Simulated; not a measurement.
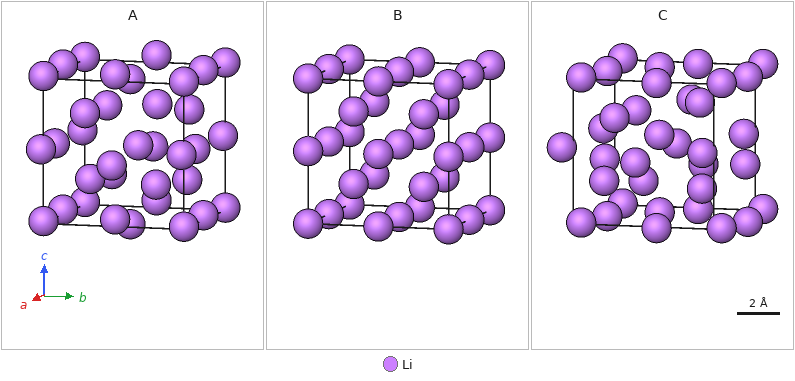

Molecular dynamics of a 16-atom cell of Li, 160 fs long. The cell was cut from the bcc crystal. 3 frames in shuffled order; frame B is the first. Style: spheres-only. Shown: the simulation cell, slightly off an axis. Atoms are followed out of the cell.

Level of theory: DFT PBE, scalar-relativistic, plane waves, PAW. Settings: plane-wave cutoff 420 eV; k-point mesh 2 × 2 × 2; Fermi-Dirac smearing 0.11 eV; low-accuracy preset; volume 1.05 times that of the reference cell; Langevin thermostat (NVT); set temperature 1300 K; time step 1 fs; friction 0.02 per fs.

Question: Put the frames in order of time.

Answer: B, A, C, at 0 fs, 25 fs, 160 fs; the root-mean-square distance from the start grows as 0.00, 0.38, 0.75 Å. Root-mean-square distances from the starting positions over the second half, with the common drift of all atoms taken out: Li 0.63 Å. Against the typical shortest distance between atoms in the first frame, about 3.1 Å these are large excursions, but over 160 fs one can't yet tell strong vibration from the start of diffusion.

Limits of the set-up: the k-point mesh may be coarse for a cell with partly filled bands; the program's low-accuracy preset was used.

The PBE dynamics run behind this (16 atoms in its input) needed 7.8 min of wall time on one thread of Arm Neoverse V2. The command was `dft run input.yaml --threads 1 --pin off --max-ram 3072MiB --backend cpu --events-out ev --progress --plain --runs-dir out`. The host was shared, so the time is rough. The program was a development build.
